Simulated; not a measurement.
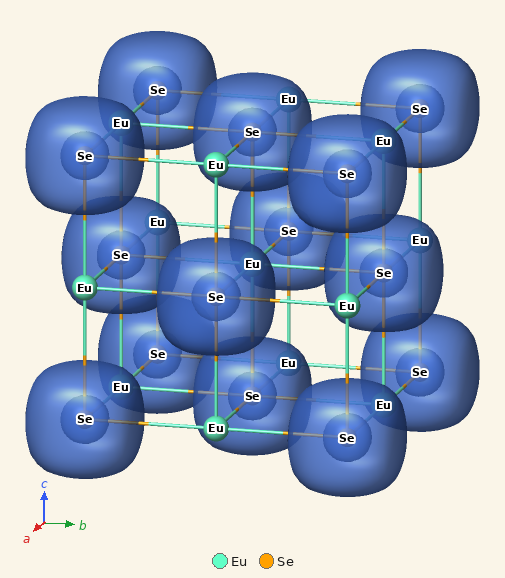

The picture shows: EuSe. Isosurface of the electron localisation function at 0.65 (blue), seen slightly off an axis. Only the valence region is drawn (cores and ρ < 0.01 e/Å³ removed). Sticks mark near contacts.

Space group Fm-3m; a generated structure, not necessarily the stable one; built by placing these elements on a known structure type; Hubbard U of 6 eV on Eu f only; spin-polarised.

These are results of DFT PBE+U, scalar-relativistic, plane waves, PAW, not measurements.

In a PAW calculation such maps are meaningful between the atoms, not at the nuclei.

### Describe the localisation domains.

The ELF exceeds this value in four regions wrapped around Se (the valence shell of each), counted in one cell of 8 atoms. Any copies at cell faces, edges or corners count once. Profiles from the grid: Eu–Se (3.11 Å): the ELF is about 0.20 at the midpoint (no shared electron pair shows on this line).

Cost: the PBE+U cell relaxation behind this (2 atoms in its input) needed 4.2 s of wall time on 8 threads of Arm Neoverse V2, with a peak memory of 0.51 GiB. The host was shared with other jobs. The program was a development build.
